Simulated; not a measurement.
## A series of single points on Pt

System: Pt (2 atoms in the cell).
Method: DFT, PBE, plane waves (420 eV) with PAW, scalar-relativistic, spin-polarised.

The 7 runs differ only in the geometry, by an even scaling of the cell at fixed fractional positions.

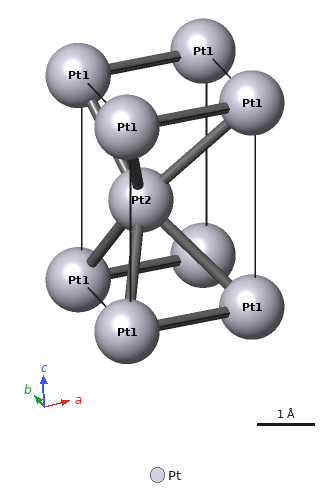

Figure 1. The structure of run 4 (ball-and-stick view of the reduced cell, seen slightly off an axis; atoms are numbered from 1 in the order of the input).

### Input of run 4
```yaml
crystal:
  lattice:
    - [-2.1453216574, 2.5019765715, 1.3416527971]
    - [2.5019765715, -2.1453216574, 1.3416527971]
    - [2.5868805466, 2.5868805466, -0.6884386687]
  atoms:
    - { symbol: Pt, position: [0.0159283149, 0.9840716851, 1.0], spin: 1.0 }
    - { symbol: Pt, position: [0.7340716851, 0.2659283149, 0.5], spin: 1.0 }
hamiltonian:
  xc: pbe
  pseudopotentials:
    kind: paw
    paw:
      Pt: "pseudopotentials/Pt.paw"
basis:
  ecutwfc: 420
  fft_grid_basis: typed
kpoints:
  mp_grid: { grid: [20, 20, 14], shift: [0, 0, 0] }
magnetization:
  spin_polarized: true
scf:
  occupations: { method: fermi_dirac, width: 0.05 }
output:
  stress: true
```

Lattice vectors (Å) and fractional positions of run 4:
```
  -2.145322    2.501977    1.341653
   2.501977   -2.145322    1.341653
   2.586881    2.586881   -0.688439
Pt  0.015928  0.984072  1.000000
Pt  0.734072  0.265928  0.500000
```

Run 6 differs from it as follows:
```diff
-    - [-2.1453216574, 2.5019765715, 1.3416527971]
-    - [2.5019765715, -2.1453216574, 1.3416527971]
-    - [2.5868805466, 2.5868805466, -0.6884386687]
+    - [-2.2010690592, 2.5669918539, 1.3765164071]
+    - [2.5669918539, -2.2010690592, 1.3765164071]
+    - [2.654102107, 2.654102107, -0.7063281385]
```

### Results, with one run withheld

```tsv
run	volume per atom (Å³)	free energy per atom, from the lowest run given (meV)	pressure (GPa)
1	14.696	216.71	39.71
2	15.364	87.50	22.98
3	16.032	19.88	10.01
4	16.700	0.00	−0.04
5	17.368	17.03	−7.80
6	18.036	?	?
7	18.704	129.86	−18.32
```

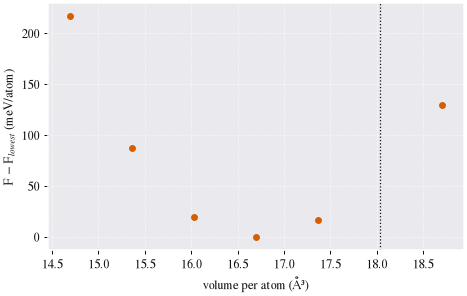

Figure 2. Free energy per atom of the runs given; the dotted line marks run 6.

What should run 6 give?

A cubic polynomial in V^(−2/3) (the Birch–Murnaghan form), fitted to the 6 runs given, misses them by at most 0.03 meV per atom. With x = V^(−2/3) − 0.15497 Å⁻², it reads F = 4.0164 + 4235.4 x + 1.1307e+06 x² + 5.1473e+06 x³ (meV per atom). At run 6 it gives 62.48 meV per atom, and the run itself gives 62.53. The slope of the fit gives a pressure −dF/dV of −13.77 GPa there, and the run prints −13.77 GPa. The fit has its minimum at 16.698 Å³ per atom, where V d²F/dV² gives 220 GPa. Cell shape and fractional positions are held, so this is the stiffness under even scaling; the relaxed bulk modulus wasn't computed.

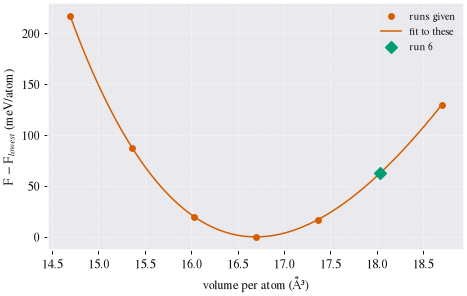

Figure 3. The fit and the withheld run.

### Output, shortened to warnings, some set-up lines, iterations and results (run 6)
```
WARN: the starting moments were not kept: the SCF closed with an absolute magnetisation of 2.3e-6 μB, where they sum to 2 μB in size (2 sites). That is at most 0.1 of that sum. Measured as dr2_m measures the in/out step, that magnetisation stands 1.5e-12 eV from none, at or under the dr2_threshold of 1.0e-7 eV: it is no larger than a step whose dr2_m would equal this threshold. The system may …
Basis set: ecut = 420 eV, 687 PW (Γ)
Symmetry: 4 space group operations
k-points: 1482 of 5600
Initial density: superposition of atomic densities (chi_scale 0.1, normalization cell)
[...]
SCF iter   1: F=—  HF=-25045.796590 eV  |F-HF|=—  |Δ(HF+E_count)|=         —  Δρ=6.79e-2 (↑6.79e-2 ↓3.11e-2)  dr2=1.74e0  dr2_m=4.74e-1  M=0.286 μB ∫|m|=0.286 μB  β_m=0.30  …
SCF iter   2: F=—  HF=-25045.705622 eV  |F-HF|=—  |Δ(HF+E_count)|=   9.10e-2  Δρ=4.90e-2 (↑4.90e-2 ↓2.31e-2)  dr2=8.95e-1  dr2_m=2.51e-1  M=0.234 μB ∫|m|=0.234 μB  β_m=0.65  …
SCF iter   3: F=—  HF=-25045.619258 eV  |F-HF|=—  |Δ(HF+E_count)|=   8.64e-2  Δρ=5.32e-3 (↑5.06e-3 ↓5.32e-3)  dr2=1.33e-2  dr2_m=2.56e-3  M=0.050 μB ∫|m|=0.055 μB  β_m=0.82  …
SCF iter   4: F=—  HF=-25045.616112 eV  |F-HF|=—  |Δ(HF+E_count)|=   3.15e-3  Δρ=1.12e-3 (↑1.12e-3 ↓6.67e-4)  dr2=1.19e-3  dr2_m=4.68e-5  M=0.009 μB ∫|m|=0.011 μB  β_m=0.85  …
SCF iter   5: F=—  HF=-25045.615464 eV  |F-HF|=—  |Δ(HF+E_count)|=   6.48e-4  Δρ=4.11e-4 (↑3.29e-4 ↓4.11e-4)  dr2=1.03e-4  dr2_m=9.92e-6  M=0.004 μB ∫|m|=0.005 μB  β_m=0.93  …
SCF iter   6: F=—  HF=-25045.615589 eV  |F-HF|=—  |Δ(HF+E_count)|=   1.25e-4  Δρ=7.34e-5 (↑5.84e-5 ↓7.34e-5)  dr2=4.03e-6  dr2_m=1.10e-7  M=0.000 μB ∫|m|=0.001 μB  β_m=0.96  …
SCF iter   7: F=—  HF=-25045.615591 eV  |F-HF|=—  |Δ(HF+E_count)|=   1.72e-6  Δρ=1.25e-5 (↑1.25e-5 ↓1.10e-5)  dr2=1.86e-7  dr2_m=1.49e-9  M=0.000 μB ∫|m|=0.000 μB  β_m=0.98  …
SCF iter   8: F=—  HF=-25045.615591 eV  |F-HF|=—  |Δ(HF+E_count)|=   8.08e-8  Δρ=2.79e-6 (↑2.63e-6 ↓2.79e-6)  dr2=5.27e-9  dr2_m=1.01e-9  M=-0.000 μB ∫|m|=0.000 μB  β_m=0.99  …
SCF iter   9: F=—  HF=-25045.615591 eV  |F-HF|=—  |Δ(HF+E_count)|=   1.28e-9  Δρ=6.86e-7 (↑6.86e-7 ↓4.06e-7)  dr2=2.81e-10  dr2_m=2.62e-11  M=-0.000 μB ∫|m|=0.000 μB  …
SCF iter  10: F=-25045.615591 eV  HF=-25045.615591 eV  |F-HF|=1.09e-11  |Δ(HF+E_count)|=  1.38e-10  Δρ=1.36e-7 (↑9.27e-8 ↓1.36e-7)  dr2=1.72e-11  dr2_m=5.12e-13  M=-0.000 μB …
SCF 1 converged in 10 iterations: F = -25045.615591 eV  dr2 = 1.72e-11
WARN: the starting moments were not kept: the SCF closed with an absolute magnetisation of 2.3e-6 μB, where they sum to 2 μB in size (2 sites). That is at most 0.1 of that sum. Measured as dr2_m measures the in/out step, that magnetisation stands 1.5e-12 eV from none, at or under the dr2_threshold …
SCF converged after 10 iterations
Magnetization: -0.0000 μB (18.0000 up, 18.0000 down)
Absolute magnetization: 0.0000 μB (∫|ρ↑−ρ↓|, with the PAW one-centre terms)
Spin contamination: 0.0000 ħ² per cell (⟨S²⟩ above its minimum at these occupations)
Per-site moments (μB) at R_I (Å): [(-1.0685907898945915e-6, 1.1113824663300413), (-1.068590789619574e-6, 1.1113824663300413)]
Free energy (F): -25045.615591 eV
Harris-Foulkes:  -25045.615591 eV  (|F-HF|=1.09e-11)
Internal energy: -25045.592128 eV  (E = F + TS)
E sigma→0 (E₀):  -25045.603859 eV
Entropy (-TS):   -0.023463 eV (-11.731 meV/atom)
Fermi energy:    18.503395 eV
--- Per-component energies (eV) ---
  E_band       = -416.844241
  E_kinetic    = 1269.474888
  E_local      = -3488.613927  (includes V_loc(G=0)·N_el)
  E_nonlocal   = 399.717100
  E_hartree    = 1290.780185
  E_xc         = -520.913553
  E_vxc        = -602.027342  (∫ρ·V_xc dr)
  E_paw        = -18907.755267  (= ΣΔE_a)
  E_vpaw       = -576.955924  (= ΣTr[D̂ρ^β])
[...]
```

The program warns: starting moments were lost or changed. Spin–orbit coupling is left out, which matters for Pt.

Time and hardware: 7 timed runs behind this (PBE equation of state; inputs of 2 atoms) took 39 to 67 s of wall time each (median 46 s), on 2 threads of Arm Neoverse V1. Launch command: `dft run input.yaml --threads 2 --pin off --max-ram 6144MiB --backend cpu --events-out ev --progress --plain --runs-dir out`. The hosts were shared, so the times are rough. The program was a development build.
